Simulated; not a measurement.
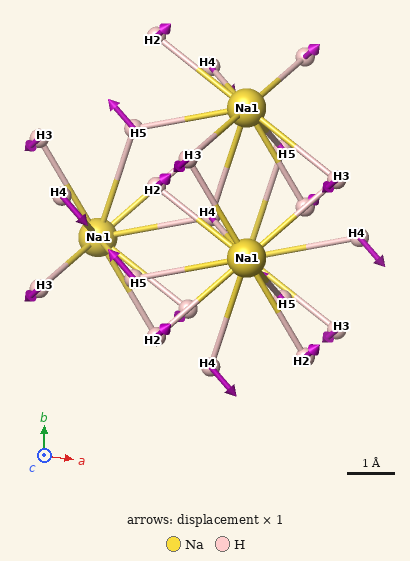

This is a relaxation of a crystal of NaH$_{4}$ (a generated structure, set up in C2/m) (coarse preliminary run). The starting structure is drawn; purple arrows show the displacements (the part carried along by the change of the cell is left out), at their true length.

Style: ball-and-stick. Shown: the atoms within 4.2 Å of the atom that moves most (axes of the cell of the calculation), along the c axis.

Level of theory: DFT PBE, scalar-relativistic, plane waves, PAW. Set-up: plane-wave cutoff 420 eV; k-point mesh 6 × 6 × 4; occupations gaussian; smearing width 0.1 eV; no spin polarisation; cell and atoms relaxed; force threshold 0.04 eV/Å; at most 70 steps.

### What did the optimiser do to the structure, and how much energy did it gain?

The energy falls by 790 meV per atom in 22 accepted moves (27 points after the start). The largest force component goes from 0.08 to 0.0061 eV/Å. The pressure goes from −9.70 to 0.02 GPa. The line search rejected the trial steps at points 7, 13, 19 of the run, counted from 0. The SCF was repeated twice at an unchanged geometry on a basis and grid sized afresh for the cell, which shifted the energy by 6.9 meV per atom at most. The largest moves relative to the cell, 0.86 Å, are those of H4 and H5. H4 goes along [1 −1 0]. Na stays in place. Cell: a = b 3.477 → 4.263 Å (+22.6 %), c 4.905 → 5.115 Å (+4.3 %), α 110.5° → 125.2°, β 110.5° → 125.2°, γ 89.9° → 75.0°. Volume +19.7 %. Among the contacts that change: H4–H5 2.375 → 0.792 Å, H2–H3 1.967 → 0.797 Å, Na1–H2 2.686 → 3.690 Å, Na1–H2 (another image) 2.615 → 3.096 Å. The space group stays C2/m (No. 12).

Time and hardware: the PBE cell relaxation behind this (5 atoms in its input) took 27 s (wall time) on one thread of Intel Xeon 6975P-C (Granite Rapids), with a peak memory of 0.4 GiB. The command was `dft run input.yaml --threads 1 --pin off --max-ram 2048MiB --backend cpu --events-out ev --progress --plain --runs-dir out`. The host was shared, and the program was a development build.
